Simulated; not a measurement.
# CoSi2/AlP/NiSi2: conductance against the thickness of the layer, part 2 of 8

Aim: the conductance of CoSi2/AlP/NiSi2 junctions as the barrier thickens. The lower electrode is CoSi2 fluorite(111) turned by 180 degrees (type B), the upper one NiSi2 fluorite(111); the barrier is AlP zinc blende(111) (whole bilayers). In the first transport cell, after relaxation, the nearest pair of electrode and barrier is Si–P at 2.30 Å, along the normal, at the lower face and Si–Al at 2.50 Å, along the normal, at the upper one. All share a net of side 3.79 Å, which strains the lower electrode by +0.0 %, the upper one by -1.3 % and the barrier by -2.7 %, against typed lattice constants near PBE's. The first steps treat the bulk electrodes alone.

PBE DFT, plane waves, PAW files (the session's first sound run).

So far. Step 2 (Layer spacing of the electrode): Little changed from the start: no atom moved by 0.005 Å and no cell edge by 0.1 %.

### 3. The strained electrode

System of this step: Si2Ni (NiSi2). The structure is trigonal, space group R-3m (No. 166). The conventional cell has a = 3.790 Å, b = 3.790 Å, c = 9.490 Å, α = 90.00°, β = 90.00°, γ = 120.00°. Nearest to Si lie 4 Ni at 2.33 to 2.37 Å. Ni has 8 Si at 2.33 to 2.37 Å nearest. Farther neighbours are not listed.

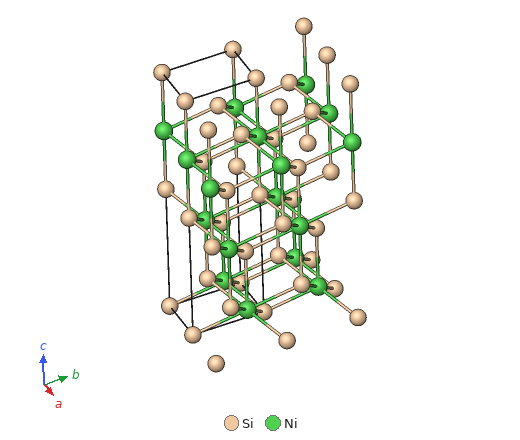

The cell of this step (silicon light orange, nickel green). Bonds to atoms that aren't drawn are left out. 2×2×1 cells are drawn. Some periodic images of atoms are drawn too.

The electrode is held to the junction's net and relaxed along the normal; its spacing is used for the ideal lead layers.

input.yaml

```yaml
crystal:
  lattice:
    - [3.79, 0.0, 0.0]
    - [-1.895, 3.2822362803, 0.0]
    - [0.0, 0.0, 9.4900647171]
  atoms:
    - { symbol: Si, position: [0.0, 0.0, 0.0] }
    - { symbol: Ni, position: [0.3333333333, 0.6666666667, 0.0833333333] }
    - { symbol: Si, position: [0.6666666667, 0.3333333333, 0.1666666667] }
    - { symbol: Si, position: [0.3333333333, 0.6666666667, 0.3333333333] }
    - { symbol: Ni, position: [0.6666666667, 0.3333333333, 0.4166666667] }
    - { symbol: Si, position: [0.0, 0.0, 0.5] }
    - { symbol: Si, position: [0.6666666667, 0.3333333333, 0.6666666667] }
    - { symbol: Ni, position: [0.0, 0.0, 0.75] }
    - { symbol: Si, position: [0.3333333333, 0.6666666667, 0.8333333333] }
kpoints:
  mp_grid: { grid: [12, 12, 3] }
scf:
  occupations: { method: fermi_dirac, width: 0.1 }
  max_iter: 150
hamiltonian:
  xc: pbe
relax:
  f_tol: 0.01
  max_steps: 40
  cell: { fix: [a, b, angles] }
```

On the command line:

```sh
$ dft run input.yaml --threads 8 --pin off --max-ram 24576MiB --backend cpu --events-out ev --progress --plain --runs-dir out
```

Numbers of over 12 decimals in the logs are rounded to 6 here.

Log:

```text
[...]
Crystal: 9 atoms, lattice volume = 118.053 Å³
Basis set: ecut = 420 eV, 2299 PW (Γ), exchange–correlation on 54×54×128 points (8 copies of the dense FFT grid, shifted against one another)
Bands: 48, of which v1, the nominal top of the filled ones, is band 39 counted from 1 (38 counted from 0)
Symmetry: 36 space group operations
[...]
k-points: 50 of 432
[...]
SCF iter   1: F=—  HF=-21337.205520 eV  |F-HF|=—  |Δ(HF+E_count)|=         —  Δρ=1.04e-2  dr2=9.20e-2  ethr=1.77e-3  ⟨swp⟩=7.8  Hψ=10412  notcnv=0  defer=3
[...]
SCF iter   8: F=-21337.195054 eV  HF=-21337.195054 eV  |F-HF|=8.00e-11  |Δ(HF+E_count)|=   1.48e-7  Δρ=2.65e-6  dr2=1.20e-8  ethr=1.28e-10  ⟨swp⟩=4.2  Hψ=8522  notcnv=0
SCF 1 converged in 8 iterations: F = -21337.195054 eV  dr2 = 1.20e-8
[...]
relax step   1: F+E_penalty+E_count = -21337.19505447 eV  Δ(F+E_penalty+E_count) = +0.000e0 eV  max|allowed force component| = 2.062e-1 eV/Å  Δτ_max = 0.0000 Å  P = +3.974 GPa  Ω = 118.053 Å³  fix = [a, b, alpha, beta, gamma]  reactions: a +5.367, b +5.367 GPa  (8 SCF iters, dr2 threshold 1.00e-7 eV, accepted)
Crystal: 9 atoms, lattice volume = 118.603 Å³
Basis set: ecut = 420 eV, 2323 PW (Γ), exchange–correlation on 54×54×128 points (8 copies of the dense FFT grid, shifted against one another)
[...]
SCF iter   6: F=-21337.208094 eV  HF=-21337.208094 eV  |F-HF|=8.46e-9  |Δ(HF+E_count)|=   2.66e-7  Δρ=9.59e-6  dr2=1.11e-7  ethr=1.07e-9  ⟨swp⟩=3.0  Hψ=9299  notcnv=0
SCF 2 converged in 6 iterations: F = -21337.208094 eV  dr2 = 1.11e-7
relax step   2: F+E_penalty+E_count = -21337.20809444 eV  Δ(F+E_penalty+E_count) = -1.304e-2 eV  max|allowed force component| = 1.312e-1 eV/Å  Δτ_max = 0.0104 Å  P = +3.233 GPa  Ω = 118.603 Å³  energy of the carried Pulay correction = -1.623e-4 eV  fix = [a, b, alpha, beta, gamma]  reactions: a +4.657, b +4.657 GPa  (6 SCF iters, dr2 threshold 9.00e-7 eV, accepted)
Crystal: 9 atoms, lattice volume = 119.117 Å³
Basis set: ecut = 420 eV, 2349 PW (Γ), exchange–correlation on 54×54×128 points (8 copies of the dense FFT grid, shifted against one another)
[...]
SCF iter   6: F=-21337.214917 eV  HF=-21337.214917 eV  |F-HF|=3.43e-8  |Δ(HF+E_count)|=   3.25e-7  Δρ=9.82e-6  dr2=1.33e-7  ethr=1.15e-9  ⟨swp⟩=4.0  Hψ=8355  notcnv=0
SCF 3 converged in 6 iterations: F = -21337.214917 eV  dr2 = 1.33e-7
relax step   3: F+E_penalty+E_count = -21337.21491735 eV  Δ(F+E_penalty+E_count) = -6.823e-3 eV  max|allowed force component| = 4.970e-3 eV/Å  Δτ_max = 0.0156 Å  P = +2.560 GPa  Ω = 119.117 Å³  energy of the carried Pulay correction = -3.132e-4 eV  fix = [a, b, alpha, beta, gamma]  reactions: a +3.835, b +3.835 GPa  (6 SCF iters, dr2 threshold 9.00e-7 eV, accepted)
Basis set: ecut = 420 eV, 2349 PW (Γ), exchange–correlation on 54×54×144 points (8 copies of the dense FFT grid, shifted against one another)
[...]
SCF iter   6: F=-21337.215221 eV  HF=-21337.215221 eV  |F-HF|=7.28e-12  |Δ(HF+E_count)|=  6.58e-10  Δρ=1.24e-7  dr2=9.94e-12  ethr=1.00e-12  ⟨swp⟩=4.3  Hψ=8539  notcnv=0
SCF 4 converged in 6 iterations: F = -21337.215221 eV  dr2 = 9.94e-12
relax step   4: F+E_penalty+E_count = -21337.21522115 eV  Δ(F+E_penalty+E_count) = -3.038e-4 eV  max|allowed force component| = 5.033e-3 eV/Å  Δτ_max = 0.0000 Å  P = +2.561 GPa  Ω = 119.117 Å³  fix = [a, b, alpha, beta, gamma]  reactions: a +3.836, b +3.836 GPa  stress off target by 1.30e-2 GPa on what of the cell is left free  SCF on the basis re-selected at this cell (its energy is not comparable with the rows above)  (6 SCF iters)
basis re-selected at this cell: Δ(F+E_penalty+E_count) = -3.038e-4 eV, ΔP = +0.001 GPa vs the last step (what re-selecting the basis moved, of the pressure what is left beyond the Pulay correction that the steps carried, after the strain that the cell walked since its last selection, with what the two solves' SCF thresholds leave and, on support functions, any second-order correction that the steps lacked; it is no measure of the basis error at this ecutwfc). The dense FFT grid was sized anew with the basis: this SCF ran on 27×27×72 points, the steps before it on 27×27×64, so part of this shift can come from that change (see relax.cell in the input reference). [rest of the remark cut]
SCF converged after 6 iterations
Free energy (F): -21337.215221 eV
[...]
Internal energy: -21337.129131 eV  (E = F + TS)
E sigma→0 (E₀):  -21337.172176 eV
Entropy (-TS):   -0.086090 eV (-9.566 meV/atom)
Fermi energy:    13.165956 eV
[...]
--- Forces (eV/Å), atoms counted from 1 ---
  atom   1  Si     0.00000000    -0.00000000    -0.00503322
  atom   2  Ni     0.00000000     0.00000000     0.00000000
  atom   3  Si     0.00000000     0.00000000     0.00503322
  atom   4  Si     0.00000000     0.00000000    -0.00503322
  atom   5  Ni    -0.00000000     0.00000000     0.00000000
  atom   6  Si    -0.00000000     0.00000000     0.00503322
  atom   7  Si    -0.00000000     0.00000000    -0.00503322
  atom   8  Ni    -0.00000000    -0.00000000    -0.00000000
  atom   9  Si     0.00000000     0.00000000     0.00503322
  max |Σ_I F_I| component: 7.40e-17 eV/Å
--- Stress (GPa, compression-positive) ---
        3.835706      -0.000000      -0.000000
       -0.000000       3.835706      -0.000000
       -0.000000      -0.000000       0.013019
  P = ⅓ Tr σ = 2.5615 GPa (25.615 kbar)
--- Relaxed structure (3 steps of the walk, 3 accepted, 1 SCFs on fresh bases) ---
[...]
cell:  # Å, volume = 119.1171 Å³
    - [3.790000, 0, 0]
    - [-1.895000, 3.282236, 0]
    - [0, 0, 9.575581]
  atoms:
    - { symbol: Si, position: [-7.595085642787989e-19, 0, -0.00273207] }
    - { symbol: Ni, position: [0.333333, 0.666667, 0.083333] }
    - { symbol: Si, position: [0.666667, 0.333333, 0.169399] }
    - { symbol: Si, position: [0.333333, 0.666667, 0.330601] }
    - { symbol: Ni, position: [0.666667, 0.333333, 0.416667] }
    - { symbol: Si, position: [7.595085642787988e-19, 0, 0.502732] }
    - { symbol: Si, position: [0.666667, 0.333333, 0.663935] }
    - { symbol: Ni, position: [0, 0, 0.75] }
    - { symbol: Si, position: [0.333333, 0.666667, 0.836065] }
```

Run time: 8.5 s. Hardware: 8 threads of Arm Neoverse V2, shared host; peak memory 0.72 GiB; 63 s of CPU time.

This run has no spin polarisation, although Ni can carry a moment.

Step by step:

```csv
step,energy less that of the first step (eV),largest force component (eV/Å),pressure (GPa),volume (Å³)
1,0.0000,0.2062,3.97,118.05
2,-0.0130,0.1312,3.23,118.60
3,-0.0199,0.0050,2.56,119.12
4*,-0.0202,0.0050,2.56,119.12
```

Relaxation steps marked * repeat the geometry before them on a plane-wave basis chosen anew for their cell, so energy and pressure can jump there.

The run keeps the 36 symmetry operations that it works with, so distortions that break them were not tested.

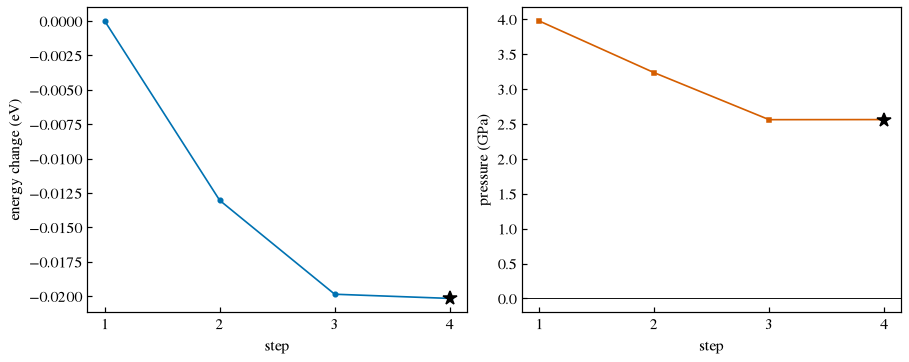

Energy and pressure along the relaxation. Stars mark steps on a basis chosen anew.

```csv
"conventional cell, symmetrised",before,after,change
a (Å),3.790,3.790,-0.0 %
b (Å),3.790,3.790,-0.0 %
c (Å),9.490,9.576,+0.9 %
volume (Å³/atom),13.12,13.24,+0.9 %
```

The atoms that moved most (Å, as changes of fractional coordinates times the final cell):

```csv
atom,dx,dy,dz,length
Si9,0.000,0.000,0.026,0.026
Si7,0.000,0.000,-0.026,0.026
Si3,0.000,0.000,0.026,0.026
Si1,0.000,0.000,-0.026,0.026
Si6,0.000,0.000,0.026,0.026
Si4,0.000,0.000,-0.026,0.026
```

This step gave:

```
free energy  : -21337.2152 eV
Fermi energy : 13.17 eV
pressure     : 2.561 GPa
```

The relaxation ends with a largest force component of 0.0050 eV/Å.

[end of part 2 of 8]

[Logs are printed without paths, hosts, clocks, repeated set-up lines and the standing remarks that a program may print on its own settings, such as how far it seeks lower states.]

[Hosts, paths, dates, database ids (printed as entryN), source tags and the programs' standing remarks are cut or masked in the printed files.]
